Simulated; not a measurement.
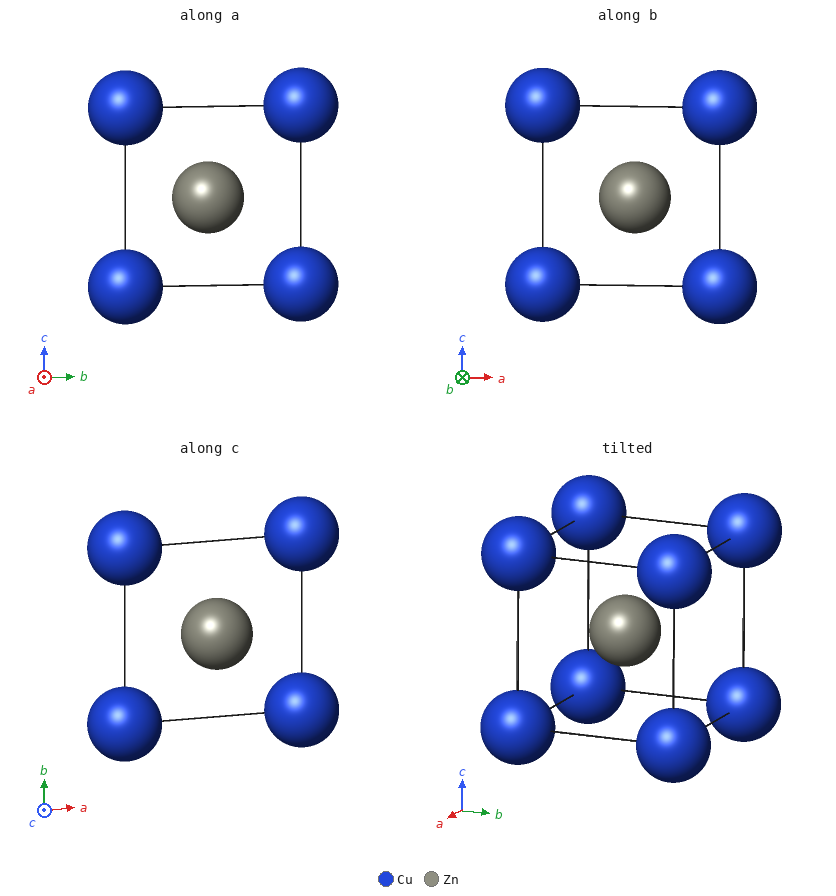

The image is a spheres-only drawing of a crystal, viewed along the a axis, along the b axis, along the c axis and slightly off an axis. The frame is the unit cell; atoms at its boundary are shown with their periodic copies.

Lattice parameters: a = 3.0043 Å, b = 2.9779 Å, c = 3.0283 Å, α = 89.151°, β = 90.690°, γ = 85.425°.

Q: Write down what is shown as a CIF in P1 with every atom of the cell, with free fractional coordinates to two decimals.

A:
```cif
data_structure
_symmetry_space_group_name_H-M 'P 1'
_symmetry_Int_Tables_number 1
_cell_length_a 3.0043
_cell_length_b 2.9779
_cell_length_c 3.0283
_cell_angle_alpha 89.151
_cell_angle_beta 90.690
_cell_angle_gamma 85.425
_cell_volume 27.00
loop_
_atom_site_label
_atom_site_type_symbol
_atom_site_fract_x
_atom_site_fract_y
_atom_site_fract_z
_atom_site_occupancy
Cu1 Cu 0.00 0.00 0.00 1
Zn1 Zn 0.52 0.47 0.49 1
```

Where the cell comes from: a generated cell, made by substituting some atoms of a known structure, with the atoms shaken. No relaxation was applied. An electronic-structure calculation with the program was run on it.

Cost: the run behind this (2 atoms in its input) took 71 s on one thread (processor not recorded). The program was a development build.
